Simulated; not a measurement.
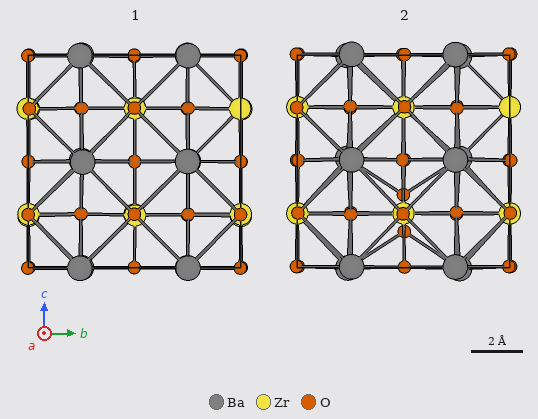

Two geometries of a defect cell of composition Ba8Zr8O25, drawn at one scale. One is the start of a relaxation, the other its converged end. The picture is a ball-and-stick view of the cell of the calculation (origin shifted), seen along the a axis.

Level of theory: DFT, PBEsol, PAW, plane waves. Set-up: plane-wave cutoff 420 eV; k-point mesh 1 × 1 × 1; mesh shifted by (0.25, 0.25, 0.25); no spin polarisation; atoms relaxed in a fixed cell; force threshold 0.03 eV/Å; at most 80 steps.

Q: Which geometry has the lower energy?

A: Structure 2 is the relaxed one. Over 15 accepted moves (18 points after the start) the energy falls by 5.328 eV per cell of the calculation. The largest force component goes from 5.3 to 0.014 eV/Å. The line search rejected the trial step at point 15 of the run, counted from 0. 2 steps only repeated the SCF at the same geometry. The largest move is that of an O atom, 1.31 Å along −c. By element the largest moves are O 1.31 Å, Ba 0.14 Å, Zr 0.10 Å. The cell stays as it was. Some distances before and after: O–Zr 3.007 → 2.244 Å, O–Zr 2.949 → 2.240 Å, O–O 2.114 → 1.447 Å, Ba–O 2.996 → 3.642 Å. New near contacts form: O–Zr (2.95 → 2.24 Å), O–Zr (3.01 → 2.24 Å). Bond angles that change, for instance: Ba–O–Ba 179.0° → 114.0°, Zr–O–Zr 179.7° → 142.7°, O–Zr–O 88.6° → 113.4°. The run may lie on a higher electronic state than the lowest, so the end point isn't shown to be the ground-state structure. Cost: 3.1 min on 8 threads of Arm Neoverse-N1, peak memory 1.2 GiB.

Limits of the set-up: the periodic images lie only 8.4 Å apart, so the values are limited by the cell's size.
